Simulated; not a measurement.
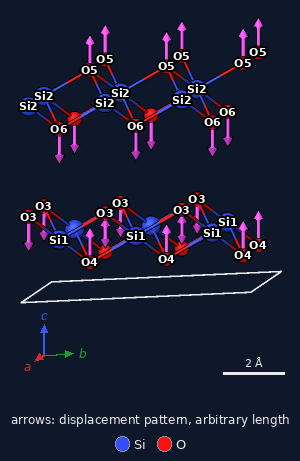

Normal modes of a free-standing layer of SiO2 (a generated structure), space group P-3m1 (No. 164), at the zone centre. The optical levels lie at 25 (×2), 56, 535 (×4), 554 (×4), 685, 688, 941 (×2) cm⁻¹. One mode is drawn. Displacements are drawn as pink arrows; their common scale and sign are arbitrary. The picture is a ball-and-stick view of the 2 × 3 repeat of the cell, outlined in the plane, without the vacuum, seen slightly off an axis.

All numbers below come from DFT PBE+D3(BJ), scalar-relativistic, plane waves, PAW. Settings: plane-wave cutoff 420 eV; k-point mesh 10 × 10 × 1; occupations fixed; no spin polarisation.

Frequencies are those without the non-analytic (LO–TO) term.

To which level does it belong?

Answer. The level at 685 cm⁻¹. This is the A₂u mode, optical level 5 of 7, counted from below (close levels taken together), infrared-active by symmetry. The Si atoms stay at rest; the O (2c) sublattice moves against the O (2d) sublattice, along c of the drawn cell.

Timing: the PBE+D3(BJ) phonon run behind this took 19 min (wall time) on one thread of Intel Xeon 6975P-C (Granite Rapids), with a peak memory of 1.1 GiB. The host was shared, so the time is rough. The program was a development build.
